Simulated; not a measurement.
## Field-gradient calculation of SrTiO3

The run: field-gradient calculation of SrTiO3 (Pm-3m, 5 atoms in the cell). Method and program: DFT, r2SCAN, plane-wave PAW, default files, scalar-relativistic, no spin polarisation.

It belongs to a series of runs on one base structure; here: functional r2SCAN at the relaxed positions. Figures and captions count atoms from 1; the log counts them from 0 in places.

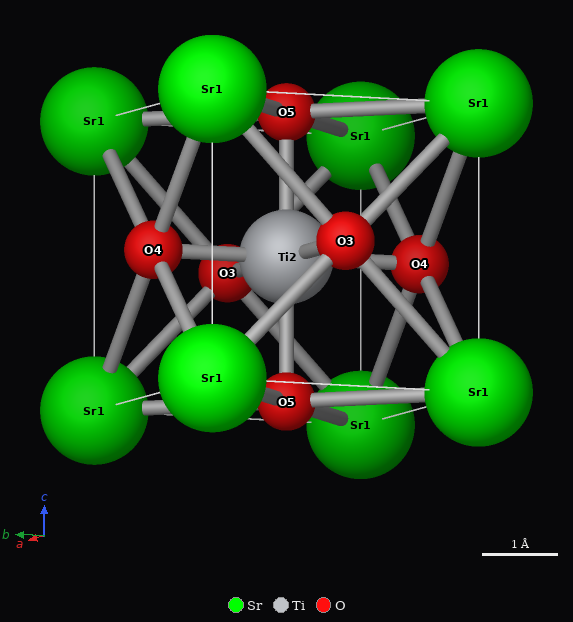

Fig. 1: The structure (ball-and-stick view of the cell of the calculation, seen at an oblique angle; atoms are numbered from 1 in the order of the input).

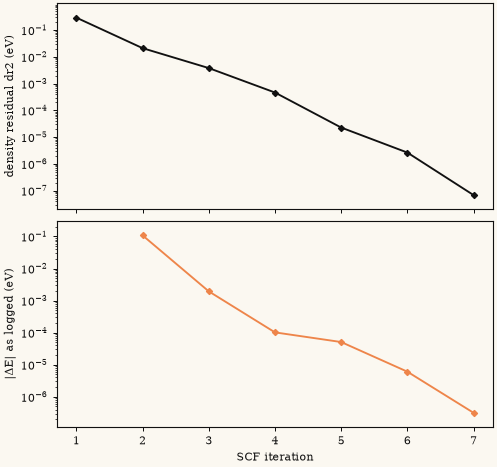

Fig. 2: Convergence of the self-consistent field: density residual dr2 and size of the energy change against the SCF iteration. The residual falls at every step.

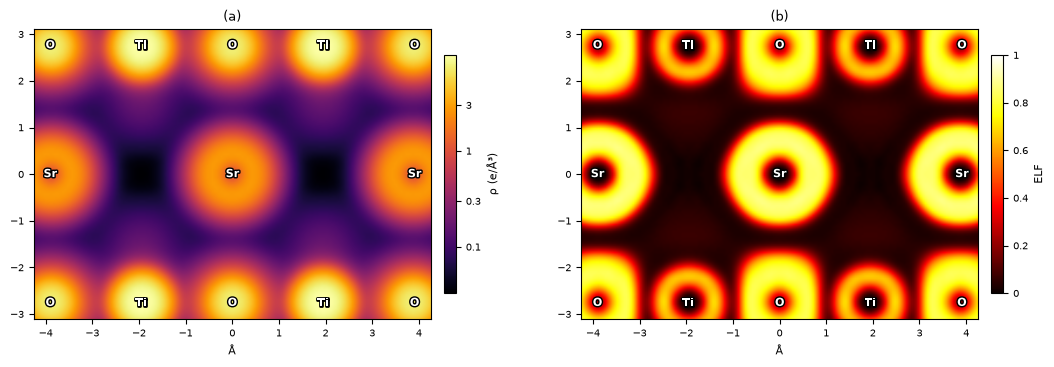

Fig. 3: (a) valence charge density (pseudo); (b) ELF on the (011̄) plane of the conventional cell. The section cuts through Sr, Ti and O sites. Ti–O (1.95 Å): ρ is about 0.71 e/Å³ halfway; the ELF is about 0.20 at the midpoint. Away from the nuclei the density in this plane falls to 0.03 e/Å³ at its lowest. The strong features right at Sr and Ti lie inside the PAW spheres (semicore, d or f shells) and say nothing about bonding. The plotted fields are those of the smooth pseudo-waves, so they aren't physical inside the PAW spheres.

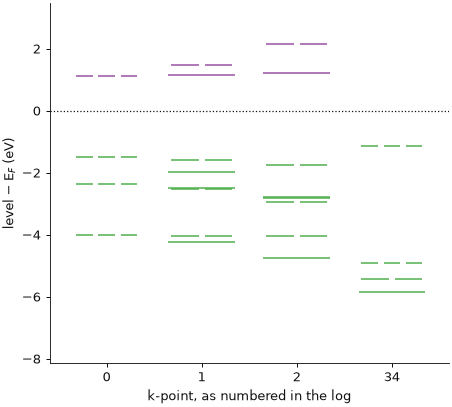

Fig. 4: Kohn–Sham levels near the Fermi level (dotted) at the few k-points that the log prints; levels within 0.02 eV of each other stand side by side. Among these points the highest filled and lowest empty levels are 2.26 eV apart, which is the gap on the mesh.

The input and output of the run follow.

Input file:
```yaml
crystal:
  lattice:
    - [3.905, 0.0, 0.0]
    - [0.0, 3.905, 0.0]
    - [0.0, 0.0, 3.905]
  atoms:
    - { symbol: Sr, position: [0.0, 0.0, 0.0] }
    - { symbol: Ti, position: [0.5, 0.5, 0.5] }
    - { symbol: O, position: [0.0, 0.5, 0.5] }
    - { symbol: O, position: [0.5, 0.0, 0.5] }
    - { symbol: O, position: [0.5, 0.5, 0.0] }
kpoints:
  mp_grid: { grid: [8, 8, 8] }
scf:
  occupations: { method: fermi_dirac, width: 0.02 }
hamiltonian:
  xc: r2scan
  pseudopotentials: { kind: paw }
output:
  forces: true
  stress: true
  populations: true
  efg:
    quadrupole_moments_barn: { Sr: 0.305, Ti: 0.247, O: -0.02558 }
    contact_densities: true
  write_density: true
  write_potential: true
  elf: true
  volumetric_format: npy
```

Launch command:
```bash
dft run input.yaml --threads 1 --pin off --max-ram 3072MiB --backend cpu --events-out ev --progress --plain --runs-dir out
```

What the program printed:
```
Sr: output.efg is read without spin–orbit coupling, which moves field gradients at and beside such atoms by some per cent and up to a factor of two; PAW files take it under magnetization.noncollinear and magnetization.spin_orbit
Engine: dft, x86_64-unknown-linux-gnu
Pseudopotentials: kind: paw
Pseudopotential: Sr, paw, valence charge 10, recommended cutoff 500 eV (meta_gga), Sr.paw
Pseudopotential: Ti, paw, valence charge 12, recommended cutoff 500 eV (meta_gga), Ti.paw
Pseudopotential: O, paw, valence charge 6, recommended cutoff 500 eV (meta_gga), O.paw
Functional definition: r2SCAN
  parameter k0 = 0.174
  parameter k1 = 0.065
  parameter a1 = 4.9479
  exchange = r2scan_x(k0 = k0, k1 = k1, a1 = a1)
  correlation = r2scan_c
Crystal: 5 atoms, lattice volume = 59.547 Å³
Basis set: ecut = 500 eV, 1503 PW (Γ), exchange–correlation on 120×120×120 points (64 copies of the dense FFT grid, shifted against one another)
Bands: 25, of which v1, the nominal top of the filled ones, is band 20 counted from 1 (19 counted from 0)
Symmetry: 48 space group operations
Space group: Pm-3m (ITA 221), of the structure as read, at distance tolerance 3.9e-5 Å
k-points: 35 of 512
Non-local potential: Sr, projectors of the file, l = 0: 3, l = 1: 2, l = 2: 2
Non-local potential: Ti, projectors of the file, l = 0: 3, l = 1: 2, l = 2: 3, l = 3: 1
Non-local potential: O, projectors of the file, l = 0: 2, l = 1: 2, l = 2: 1
PAW form: soft (Blöchl's): semilocal exchange-correlation on the pseudo side does not see the compensation charge
PAW frozen core: Sr, regenerated for the run's functional (the file was generated under x = pbe(κ = 0.804, μ = 0.2195149727645171), c = pbe(β = 0.06672455060314922))
PAW frozen core: Ti, regenerated for the run's functional (the file was generated under x = pbe(κ = 0.804, μ = 0.2195149727645171), c = pbe(β = 0.06672455060314922))
PAW frozen core: O, regenerated for the run's functional (the file was generated under x = pbe(κ = 0.804, μ = 0.2195149727645171), c = pbe(β = 0.06672455060314922))
PAW one-centre angular grid: Sr, 302 points (default); XC on 160 Gauss nodes
PAW one-centre angular grid: Ti, 590 points (default); XC on 160 Gauss nodes
PAW one-centre angular grid: O, 302 points (default); XC on 160 Gauss nodes
Initial density: superposition of atomic densities (neutral atoms: chi_scale 0, normalization atom), corrected by the library's trained network
Initial wavefunctions: pseudopotential atomic-orbital guess
Functional: x = r2scan, c = r2scan; τ floored in thin density (d = 2e-4 eV/Å³)
SCF iter   1: F=—  HF=-7774.617390 eV  |F-HF|=—  |Δ(HF+E_count)|=         —  Δρ=2.01e-2  dr2=2.91e-1  dr2_τ=2.52e-1  ethr=1.77e-3  ⟨swp⟩=7.5  Hψ=4781  notcnv=0
preconditioner: auto → Resta (q_TF=auto, 2.553 Å⁻¹)  ε∞=4.9  [insulator: Δε(μ)=2.745 eV  Ē_g=13.375 eV  σ=0.020 eV  W_gap=1.00  n_scr=18 (ndim 8)  ℏωp=26.4 eV  f_vac=0.000  D(μ)=0.00/eV (n_scr^D=0)  ε∞_Penn≈4.9]
SCF iter   2: F=—  HF=-7774.725579 eV  |F-HF|=—  |Δ(HF+E_count)|=   1.08e-1  Δρ=8.95e-3  dr2=2.11e-2  dr2_τ=1.35e-2  ethr=7.27e-4  ⟨swp⟩=3.1  Hψ=2009  notcnv=0  defer=35
SCF iter   3: F=—  HF=-7774.723640 eV  |F-HF|=—  |Δ(HF+E_count)|=   1.94e-3  Δρ=3.48e-3  dr2=3.80e-3  dr2_τ=3.78e-4  ethr=5.27e-5  ⟨swp⟩=2.0  Hψ=1433  notcnv=0  defer=35
SCF iter   4: F=—  HF=-7774.723538 eV  |F-HF|=—  |Δ(HF+E_count)|=   1.02e-4  Δρ=1.17e-3  dr2=4.64e-4  dr2_τ=8.99e-5  ethr=9.51e-6  ⟨swp⟩=2.2  Hψ=1310  notcnv=0  defer=35
SCF iter   5: F=—  HF=-7774.723487 eV  |F-HF|=—  |Δ(HF+E_count)|=   5.10e-5  Δρ=2.34e-4  dr2=2.28e-5  dr2_τ=2.06e-6  ethr=1.16e-6  ⟨swp⟩=2.3  Hψ=1197  notcnv=0  defer=35
SCF iter   6: F=—  HF=-7774.723493 eV  |F-HF|=—  |Δ(HF+E_count)|=   6.07e-6  Δρ=6.30e-5  dr2=2.65e-6  dr2_τ=2.14e-7  ethr=5.70e-8  ⟨swp⟩=2.4  Hψ=1437  notcnv=0  defer=35
SCF iter   7: F=-7774.723492 eV  HF=-7774.723492 eV  |F-HF|=2.82e-8  |Δ(HF+E_count)|=   3.17e-7  Δρ=1.09e-5  dr2=6.83e-8  dr2_τ=1.02e-8  ethr=2.50e-10  ⟨swp⟩=14.0  Hψ=7144  notcnv=0
SCF 1 converged in 7 iterations: F = -7774.723492 eV  dr2 = 6.83e-8
  greatest PAW one-centre occupation: 1.000 electrons in one spin orbital (limit 2), on the Ti atom at site 1 (counted from 0), in its partial waves of l = 1
SCF converged after 7 iterations
Free energy (F): -7774.723492 eV
Harris-Foulkes:  -7774.723492 eV  (|F-HF|=2.82e-8)
Internal energy: -7774.723492 eV  (E = F + TS)
E sigma→0 (E₀):  -7774.723492 eV
Fermi energy:    10.797833 eV
--- Per-component energies (eV) ---
  E_band       = -241.236406
  E_kinetic    = 1051.924394
  E_local      = -2381.847664  (includes V_loc(G=0)·N_el)
  E_nonlocal   = 344.423129
  E_hartree    = 833.595220
  E_xc         = -481.662830
  E_vxc        = -634.387545  (∫ρ·V_xc dr)
  E_paw        = -4249.361640  (= ΣΔE_a)
  E_vpaw       = -327.643380  (= ΣTr[D̂ρ^β])
  E_aug_tail   = 0.003456  (compensation charges beyond the density's cutoff)
  E_vtau       = 39.099763  (kinetic-family band-sum trace: ∫τ·v_τ [+ j·A + Jᵃ·Aᵃ] dr)
  E_ewald      = -2891.302241
  E_core_change = -0.495316  (= ΣΔE_core)
  E_smearing   = -0.000000  (= −TS)
  E_closure    = 0.000000  (closes the sum)
  Σ components = -7774.723492   (vs F -7774.723492, Δ=0.00e0)
--- Forces (eV/Å), atoms counted from 1 ---
  atom   1  Sr    -0.00000000    -0.00000000    -0.00000000
  atom   2  Ti     0.00000000     0.00000000     0.00000000
  atom   3  O      0.00000000    -0.00000000    -0.00000000
  atom   4  O      0.00000000    -0.00000000     0.00000000
  atom   5  O      0.00000000     0.00000000    -0.00000000
  max |Σ_I F_I| component: 7.59e-29 eV/Å
--- Stress (GPa, compression-positive) ---
        0.284190       0.000000       0.000000
        0.000000       0.284190       0.000000
        0.000000       0.000000       0.284190
  P = ⅓ Tr σ = 0.2842 GPa (2.842 kbar)
--- PAW observables at the nuclei: V_zz in 10²¹ V/m², potentials from the cell's mean, atoms counted from 1 ---
  atom   1  Sr V_zz =    +0.000000   η = 0.0000   by run symmetry: forbidden   C_q = +0.0000 MHz
            electrostatic potential = -5512.122343 V   contact ρ = 400754.728621 e/Å³
  atom   2  Ti V_zz =    +0.000000   η = 0.0000   by run symmetry: forbidden   C_q = +0.0000 MHz
            electrostatic potential = -2528.126071 V   contact ρ = 56730.282469 e/Å³
  atom   3  O  V_zz =    +1.593205   η = 0.0000   by run symmetry: allowed   C_q = -0.9854 MHz
            electrostatic potential = -626.764574 V   contact ρ = 2151.892483 e/Å³
  atom   4  O  V_zz =    +1.593205   η = 0.0000   by run symmetry: allowed   C_q = -0.9854 MHz
            electrostatic potential = -626.764574 V   contact ρ = 2151.892483 e/Å³
  atom   5  O  V_zz =    +1.593205   η = 0.0000   by run symmetry: allowed   C_q = -0.9854 MHz
            electrostatic potential = -626.764574 V   contact ρ = 2151.892483 e/Å³
--- Band table (eV; the first three rows and the last of 35) ---
  k-point 0: bands = ["-49.0184", "-24.2007", "-24.2007", "-24.2007", "-24.0743", "-8.7622", "-7.8016", "-7.8016", "-5.4526", "-5.4526", "-5.4526", "6.7758", "6.7758", "6.7758", "8.4483", "8.4483", "8.4483", "9.2965", "9.2965", "9.2965", "11.9269", "11.9269", "11.9269", "14.3119", "14.3119"]
  k-point 1: bands = ["-49.0182", "-24.2246", "-24.2003", "-24.2003", "-24.0583", "-8.7562", "-7.7962", "-7.7935", "-5.4455", "-5.4455", "-5.3694", "6.5689", "6.7678", "6.7678", "8.2600", "8.2600", "8.3183", "8.8244", "9.2003", "9.2003", "11.9489", "12.2612", "12.2612", "14.3151", "14.7945"]
  k-point 2: bands = ["-49.0177", "-24.2707", "-24.1992", "-24.1992", "-24.0310", "-8.7886", "-7.7833", "-7.7022", "-5.4285", "-5.4285", "-5.1858", "6.0405", "6.7549", "6.7549", "7.8424", "7.8424", "7.9848", "8.0308", "9.0517", "9.0517", "12.0029", "12.9566", "12.9566", "14.3205", "15.6843"]
  k-point 34: bands = ["-49.0143", "-24.2721", "-24.2721", "-24.2721", "-24.0127", "-7.4222", "-7.4222", "-7.4222", "-5.7128", "-5.7128", "-5.7128", "4.9514", "5.3639", "5.3639", "5.8833", "5.8833", "5.8833", "9.6622", "9.6622", "9.6622", "14.5205", "14.5205", "14.5205", "17.3521", "17.3521"]
--- Löwdin populations: 5 sites ---
  site symbol       q [e]
     0     Sr      8.2555
     1     Ti     10.7075
     2      O      6.9122
     3      O      6.9122
     4      O      6.9122
  spilling = 0.007509 (of n_electrons = 40.000000)
```

File populations.tsv:
```
# site	symbol	l	j	q
# orbitals = lowdin
# n_electrons = 40.000000
# spilling = 0.007509
0	Sr	0_4S	-	1.956027
0	Sr	0_5S	-	0.323059
0	Sr	1_4P	-	5.976443
1	Ti	0_3S	-	1.908733
1	Ti	0_4S	-	0.480922
1	Ti	1_3P	-	5.986861
1	Ti	2_3D	-	2.330998
2	O	0_2S	-	1.790444
2	O	1_2P	-	5.121754
3	O	0_2S	-	1.790444
3	O	1_2P	-	5.121754
4	O	0_2S	-	1.790444
4	O	1_2P	-	5.121754
```

File rho_z.tsv:
```
# z_ang	rho[e/angstrom^3]
# format = dft-planar-average/11
# lattice	3.905000000	0.000000000	0.000000000
# lattice	0.000000000	3.905000000	0.000000000
# lattice	0.000000000	0.000000000	3.905000000
# sites	5
# site	38	0.000000000	0.000000000	0.000000000
# site	22	1.952500000	1.952500000	1.952500000
# site	8	0.000000000	1.952500000	1.952500000
# site	8	1.952500000	0.000000000	1.952500000
# site	8	1.952500000	1.952500000	0.000000000
0.000000	8.713419e-1
0.130167	8.425973e-1
0.260333	7.575498e-1
0.390500	6.284180e-1
0.520667	4.839878e-1
0.650833	3.564999e-1
0.781000	2.642564e-1
0.911167	2.146931e-1
1.041333	2.116198e-1
1.171500	2.651529e-1
1.301667	3.976647e-1
1.431833	6.314762e-1
1.562000	9.534031e-1
1.692167	1.287810e0
1.822333	1.533847e0
1.952500	1.622706e0
2.082667	1.533847e0
2.212833	1.287810e0
2.343000	9.534031e-1
2.473167	6.314762e-1
2.603333	3.976647e-1
2.733500	2.651529e-1
2.863667	2.116198e-1
2.993833	2.146931e-1
3.124000	2.642564e-1
3.254167	3.564999e-1
3.384333	4.839878e-1
3.514500	6.284180e-1
3.644667	7.575498e-1
3.774833	8.425973e-1
```

File v_z.tsv:
```
# z_ang	v_es[eV]	v_tot[eV]
# format = dft-planar-average/11
# xc	r2scan
# density_cutoff_ev	2000
# datasets	Sr=:simpson_from_first_knot:soft:shift=0	Ti=:simpson_from_first_knot:soft:shift=0	O=:simpson_from_first_knot:soft:shift=0
# lattice	3.905000000	0.000000000	0.000000000
# lattice	0.000000000	3.905000000	0.000000000
# lattice	0.000000000	0.000000000	3.905000000
# sites	5
# site	38	0.000000000	0.000000000	0.000000000
# site	22	1.952500000	1.952500000	1.952500000
# site	8	0.000000000	1.952500000	1.952500000
# site	8	1.952500000	0.000000000	1.952500000
# site	8	1.952500000	1.952500000	0.000000000
0.000000	-5.746915e0	-1.903294e1
0.130167	-4.895629e0	-1.806244e1
0.260333	-2.553626e0	-1.534178e1
0.390500	7.642338e-1	-1.130941e1
0.520667	4.363942e0	-6.809757e0
0.650833	7.521418e0	-2.630915e0
0.781000	9.442442e0	1.620838e-1
0.911167	1.026039e1	1.465020e0
1.041333	1.029454e1	1.425553e0
1.171500	9.708638e0	1.679746e-1
1.301667	8.192718e0	-2.534320e0
1.431833	5.628174e0	-6.572981e0
1.562000	3.034919e0	-1.051329e1
1.692167	8.611747e-1	-1.367146e1
1.822333	-6.268001e-1	-1.563922e1
1.952500	-1.163585e0	-1.632210e1
2.082667	-6.268001e-1	-1.563922e1
2.212833	8.611747e-1	-1.367146e1
2.343000	3.034919e0	-1.051329e1
2.473167	5.628174e0	-6.572981e0
2.603333	8.192718e0	-2.534320e0
2.733500	9.708638e0	1.679746e-1
2.863667	1.029454e1	1.425553e0
2.993833	1.026039e1	1.465020e0
3.124000	9.442442e0	1.620838e-1
3.254167	7.521418e0	-2.630915e0
3.384333	4.363942e0	-6.809757e0
3.514500	7.642338e-1	-1.130941e1
3.644667	-2.553626e0	-1.534178e1
3.774833	-4.895629e0	-1.806244e1
```

Summary:

```tsv
quantity	value
outcome	converged
space group (tolerance 0.01 Å)	Pm-3m (221)
electrons treated	40
free energy	−7774.7235 eV
Fermi energy	10.798 eV
gap on the k-point mesh	2.26 eV
pressure	0.28 GPa
field gradient V_zz (10²¹ V/m²)	Sr 0.0000, Ti 0.0000, O 1.59, O 1.59, O 1.59
largest force (length of the vector)	under 0.001 eV/Å
hardware	1 thread of Intel Xeon (Granite Rapids), 64 GiB of memory available, shared host
wall time	5.9 s
peak memory	0.56 GiB
```

Notes:

The program warns: the field gradients leave out spin–orbit coupling.
